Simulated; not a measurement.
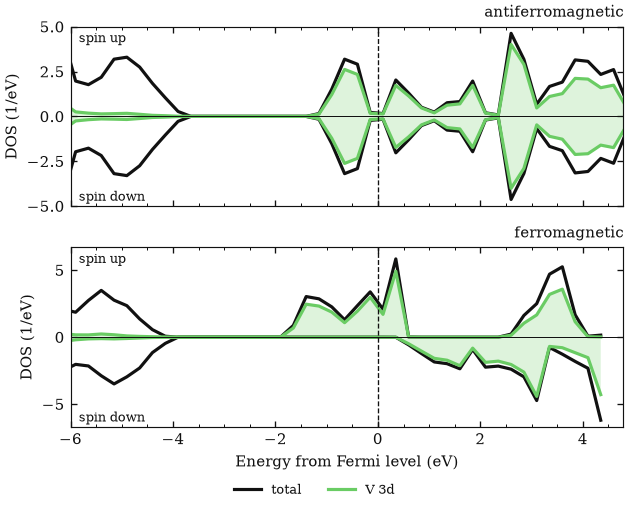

Spin-resolved densities of states of LiVO2, space group R-3m, 8 atoms in the cell, in two magnetic states on the same cell (spin down negative; each from its own Fermi level). Level of theory: DFT with r2SCAN, PAW plane waves, spin-polarised, 5×8×4 k mesh, Fermi-Dirac smearing of 0.084 eV.

How does the magnetic order change the electronic structure?

Antiferromagnetic: net moment 0.0 μB, local moments 3.6 μB in all, gap 0.31 eV; ferromagnetic: net moment 4.0 μB, local moments 4.0 μB in all, half-metal.

Which of these states is lowest in energy?

The antiferromagnetic one; the ferromagnetic state lies 17 meV an atom higher. Other orders weren't compared here.

The structure was built from a prototype or by substitution, so it need not be a known phase. The atoms aren't at rest in this cell (largest force 3.4 eV/Å), so the relaxed material can differ.

Time and hardware: of two timed runs behind this (inputs of 8 atoms), the shorter needed 3 min of wall time and the longer 3.3 min, on one thread (processor not recorded). The program was a development build.
